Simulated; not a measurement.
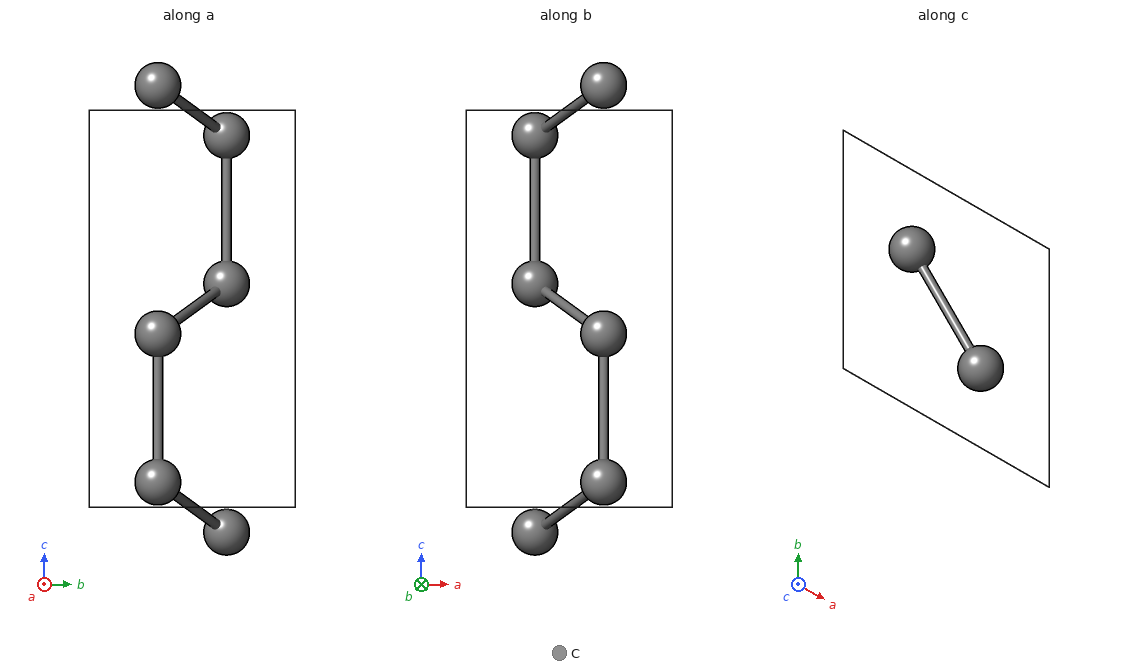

Ball-and-stick drawing of the structure, looking along the a axis, along the b axis and along the c axis. The parallelepiped is the conventional unit cell.

Lattice parameters: a = 2.417 Å, b = 2.417 Å, c = 4.025 Å, α = 90.00°, β = 90.00°, γ = 120.00°. Put a along x and b in the xy plane.

Express the structure as a POSCAR file, with free fractional coordinates to two decimals.

```
C
1.0
     2.417    0.000    0.000
    -1.209    2.093    0.000
     0.000    0.000    4.025
C
4
Direct
  0.3333 0.6667 0.56
  0.6667 0.3333 0.06
  0.3333 0.6667 0.94
  0.6667 0.3333 0.44
```

Starting structure: a structure type filled with this element by a generator (whether the element takes this form wasn't checked). The cell was then strained or its atoms displaced on purpose. It went into a calculation with the program.

At this level of theory the cell isn't at rest (compressed, at 51 GPa), so its distances can differ from those at equilibrium, the more so the softer the solid.

Time and hardware: the HSE06 single point behind this (4 atoms in its input) needed 28 s of wall time on 4 threads of Arm Neoverse N1. The command was `dft run input.yaml --threads 4 --pin off --max-ram 3686MiB --backend cpu --events-out ev --progress --plain --runs-dir out`. The host was shared, and the program was a development build.
